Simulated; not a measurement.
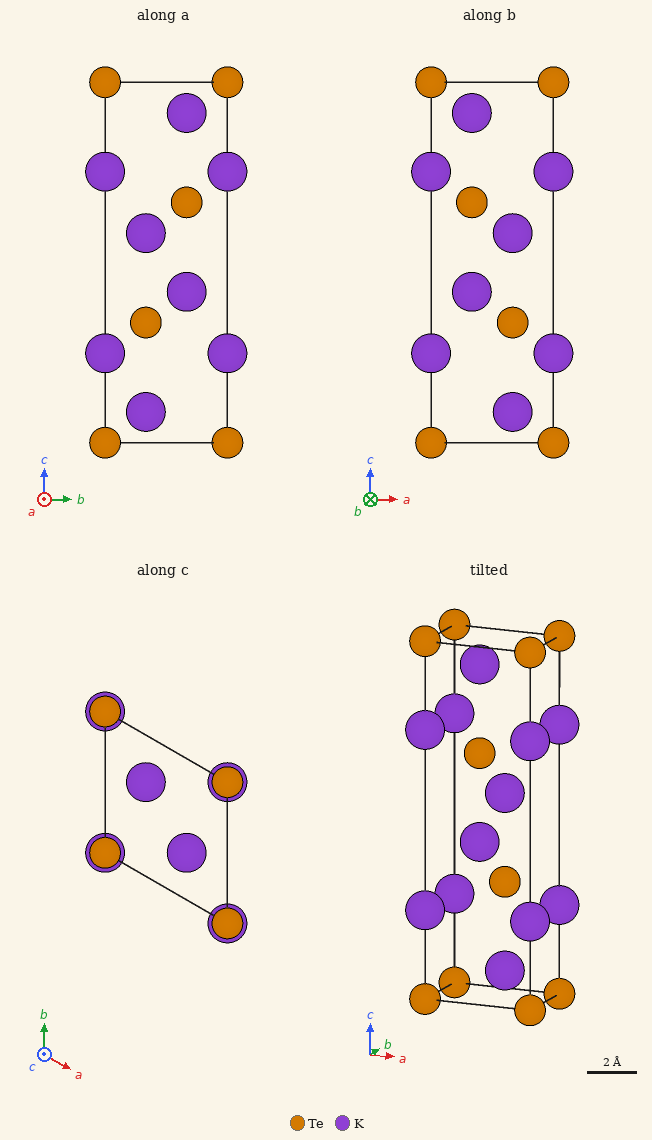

Shown here is a spheres-only view of the crystal, taken along the a axis, along the b axis, along the c axis and slightly off an axis. Thin lines show the conventional unit cell, with boundary atoms drawn in all their periodic places.

Lattice parameters: a = 5.7854 Å, b = 5.7854 Å, c = 14.7593 Å, α = 90.000°, β = 90.000°, γ = 120.000°.

Transcribe the picture into a CIF with its space group and independent sites, with free fractional coordinates to two decimals.

```cif
data_structure
_symmetry_space_group_name_H-M 'R -3 m :H'
_symmetry_Int_Tables_number 166
_cell_length_a 5.7854
_cell_length_b 5.7854
_cell_length_c 14.7593
_cell_angle_alpha 90.000
_cell_angle_beta 90.000
_cell_angle_gamma 120.000
_cell_volume 427.82
loop_
_atom_site_label
_atom_site_type_symbol
_atom_site_symmetry_multiplicity
_atom_site_Wyckoff_symbol
_atom_site_fract_x
_atom_site_fract_y
_atom_site_fract_z
_atom_site_occupancy
Te1 Te 3 a 0.00 0.00 0.00 1
K1 K 6 c 0.00 0.00 0.25 1
```

It derives from a structure type filled with these elements by a generator (whether the compound takes this form wasn't checked). The cell was then strained or its atoms displaced on purpose. It was run through an electronic-structure code as a DFT input.

Cost: the PBE single point behind this (3 atoms in its input) needed 1.7 s on 4 threads (processor not recorded). The program was a development build.
